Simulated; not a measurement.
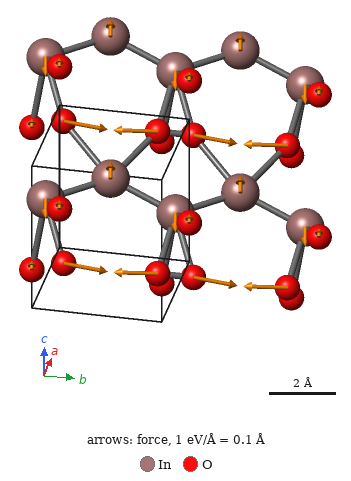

Starting geometry of solid In2O3 (a generated structure, set up in Pmm2) (coarse preliminary run) with the computed forces as orange arrows. A ball-and-stick model of the cell of the calculation, repeated 1 × 2 × 2 with one cell outlined, seen from a free direction.

Level of theory: DFT PBE, scalar-relativistic, plane waves, PAW. (plane-wave cutoff 420 eV; k-point mesh 4 × 4 × 4; occupations gaussian; smearing width 0.1 eV; no spin polarisation; cell and atoms relaxed; force threshold 0.04 eV/Å; at most 70 steps)

What follows when this structure is relaxed?

It isn't relaxed: the largest force vector, on O atoms, is 13.93 eV/Å. The final displacements follow the starting forces only in part (cosine between the two patterns 0.43). The largest move relative to the cell is that of an O atom, 1.59 Å along +c. Largest moves by element: O 1.59 Å, In 1.04 Å. Cell: a 3.910 → 3.678 Å (−5.9 %), b 4.075 → 4.302 Å (+5.6 %), c 4.989 → 6.182 Å (+23.9 %). Volume +23.0 %. Near-neighbour distances that change, for instance: In–In 2.259 → 3.242 Å, O–O 1.127 → 1.527 Å, In–O 2.405 → 2.043 Å, In–O 2.352 → 2.217 Å. Among the angles between lasting bonds that change: O–In–O 55.7° → 114.0°, In–In–In 128.9° → 83.1°, In–In–O 104.6° → 71.0°. The space group stays Pmm2 (No. 25). The energy falls by 8.687 eV per cell of the calculation in 14 accepted moves (17 points after the start). Largest force component: 14 eV/Å at the start, 0.031 eV/Å at the end. The pressure goes from 40.34 to 0.09 GPa. At 3 points the geometry stayed and the basis and grid were re-selected for the new cell (energy shift of 0.181 eV per cell of the calculation at most each time).

Limits of the set-up: the k-point mesh is coarse for a cell with partly filled bands.

The PBE cell relaxation behind this (5 atoms in its input) took 55 s of wall time on one thread of Intel Xeon 6975P-C (Granite Rapids), with a peak memory of 0.38 GiB. Launch command: `dft run input.yaml --threads 1 --pin off --max-ram 2560MiB --backend cpu --events-out ev --progress --plain --runs-dir out`. The host was shared, and the program was a development build.
